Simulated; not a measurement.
BeH₂ (12 atoms in the cell), run with an electronic-structure code.

```
crystal:
  lattice:
    - [3.2363340702, -3.1439822866, -0.0014416758]
    - [3.2363340702, 3.1439822866, -0.0014416758]
    - [-3.2279610937, 0.0, 4.726814226]
  atoms:
    - { symbol: Be, position: [0.102471469, 0.7081465458, 0.2517002702] }
    - { symbol: Be, position: [0.013548908, 0.4022729559, 0.7453139463] }
    - { symbol: Be, position: [0.2918534542, 0.897528531, 0.7482997298] }
    - { symbol: Be, position: [0.5977270441, 0.986451092, 0.2546860537] }
    - { symbol: H, position: [0.9888709748, 0.4076474374, 0.9920924278] }
    - { symbol: H, position: [0.331553667, 0.668446333, 0.5] }
    - { symbol: H, position: [0.7925837551, 0.7363875413, 0.2811226018] }
    - { symbol: H, position: [0.2710723616, 0.9614351549, 0.2416886829] }
    - { symbol: H, position: [0.2636124587, 0.2074162449, 0.7188773982] }
    - { symbol: H, position: [0.0385648451, 0.7289276384, 0.7583113171] }
    - { symbol: H, position: [0.7090357833, 0.2909642167, 0.5] }
    - { symbol: H, position: [0.5923525626, 0.0111290252, 0.0079075722] }
basis:
  ecutwfc: "120 eV"
kpoints:
  mp_grid: { grid: [6, 6, 6] }
hamiltonian:
  xc: pbe
scf:
  occupations: { method: fixed }
  max_iter: 60
output:
  forces: true
  eigenvalues: true
  stress: true
```

Run as:
```bash
dft run input.yaml --threads 1 --pin off --max-ram 2560MiB --backend cpu --events-out ev --progress --plain --runs-dir out
```

Q: Will this run converge, and how?

A: Converged, in 6 iterations. The residual falls at every step. The input holds a fault (a cutoff far too low). The SCF closed all the same, which doesn't make the results meaningful for the real system.

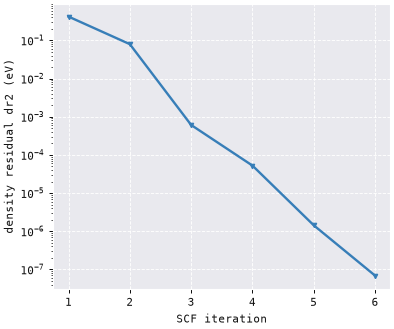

SCF iterations of a calculation: density residual dr2. The starting density is a sum of atomic densities corrected by a trained network.

The run behind this (12 atoms in its input) needed 1.6 s of wall time on one thread of Arm Neoverse V2, with a peak memory of 0.27 GiB. The host was shared, so the time is rough. The program was a development build.
